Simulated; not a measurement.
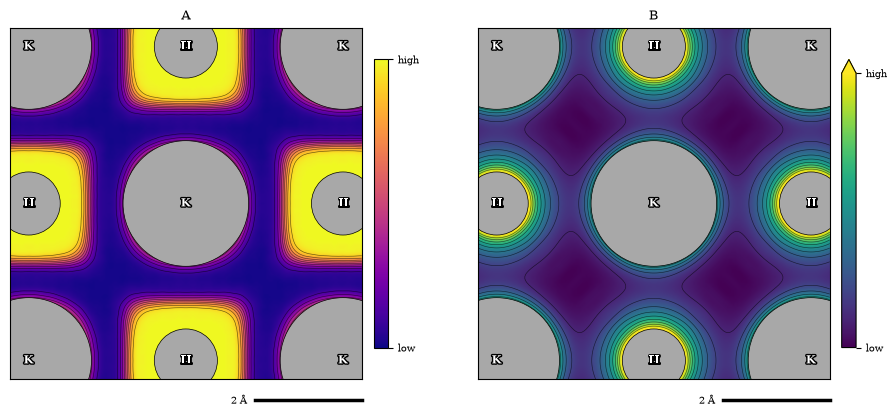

KH: 2 fields on the (100) plane of the conventional cell, with unlabelled colour scales. Grey discs cover the atomic cores.

Space group Fm-3m; a structure generated by program, which may or may not match a known phase; changed on purpose from its base cell (volume × 1.10, shape and atoms relaxed).

Method: DFT PBE, scalar-relativistic, plane waves, PAW.

Match the panels to the quantities (electron localisation function and valence pseudo-density).

Answer. Panel A: electron localisation function. Panel B: valence pseudo-density. From the grid: K–H (2.94 Å): ρ is about 0.06 e/Å³ halfway; the ELF climbs to about 1 towards the hydrogen.

The PBE fixed-volume relaxation behind this (2 atoms in its input) needed 3.2 s of wall time on one thread of Arm Neoverse V2, with a peak memory of 0.31 GiB. The host was shared, and the program was a development build.
